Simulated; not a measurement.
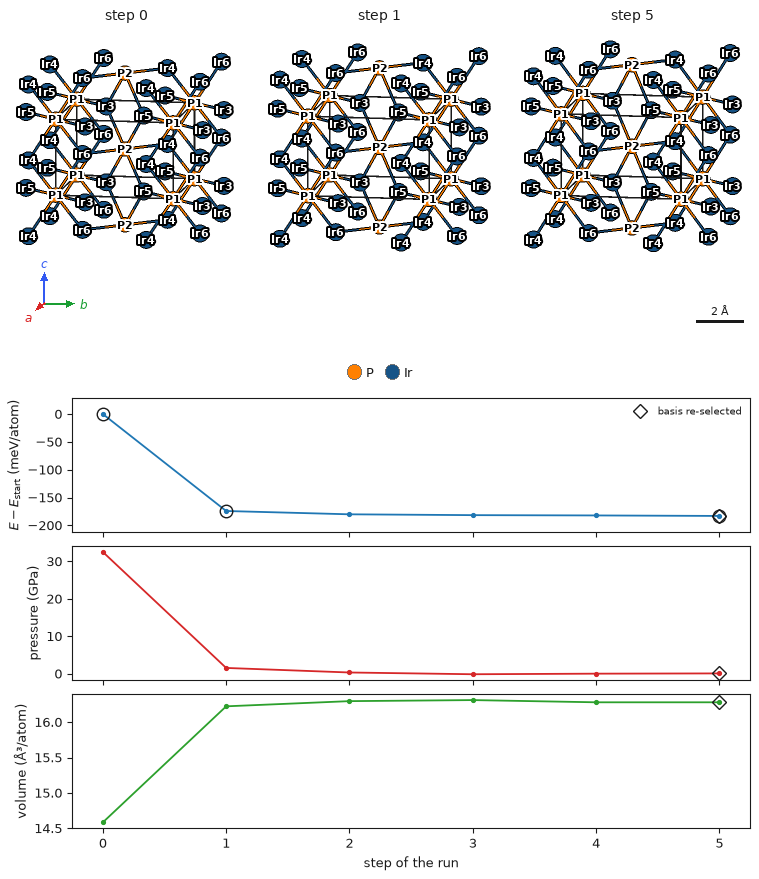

Frames of a relaxation of crystalline PIr2 (built on the rutile_136 type) (coarse preliminary run), marked on the history of the run. A ball-and-stick model of the cell of the calculation, seen slightly off an axis.

Case: rutile type (P4_2/mnm, No. 136).

These are results of DFT PBE, scalar-relativistic, plane waves, PAW, not measurements. Set-up: plane-wave cutoff 420 eV; k-point mesh 4 × 4 × 6; occupations gaussian; smearing width 0.1 eV; no spin polarisation; cell and atoms relaxed; force threshold 0.04 eV/Å; at most 70 steps.

> Describe the path.

The energy falls by 183 meV per atom in 4 accepted moves (5 points after the start). Largest force component: 0.95 eV/Å at the start, 0.0015 eV/Å at the end. Pressure: 32.52 GPa at the start and 0.08 GPa at the end. The SCF was repeated once at an unchanged geometry on a basis and grid sized afresh for the cell, which shifted the energy by 0.9 meV per atom at most. The largest moves relative to the cell, 0.007 Å, are those of Ir3, Ir4, Ir5 and Ir6. Ir4 goes along [1 −1 0]. P stays in place. Cell: a = b 5.141 → 5.236 Å (+1.9 %), c 3.311 → 3.563 Å (+7.6 %). Volume +11.6 %. Some distances before and after: P1–Ir4 2.175 → 2.293 Å, P1–Ir3 2.225 → 2.258 Å. Bond angles that change, for instance: P2–Ir3–P2 99.1° → 101.9°, Ir4–P1–Ir4 99.1° → 101.9°, Ir4–P1–Ir6 80.9° → 78.1°. The space group stays P4_2/mnm (No. 136). From step 0 to 1: volume +11.2 %, energy −174 meV per atom. From step 1 to 5: volume +0.4 %, energy −8.9 meV per atom.

Timing: the PBE cell relaxation behind this (6 atoms in its input) needed 18 s on one thread of Intel Xeon 6975P-C (Granite Rapids), with a peak memory of 0.44 GiB. Launch command: `dft run input.yaml --threads 1 --pin off --max-ram 2560MiB --backend cpu --events-out ev --progress --plain --runs-dir out`. The host was shared, so the time is rough. The program was a development build.
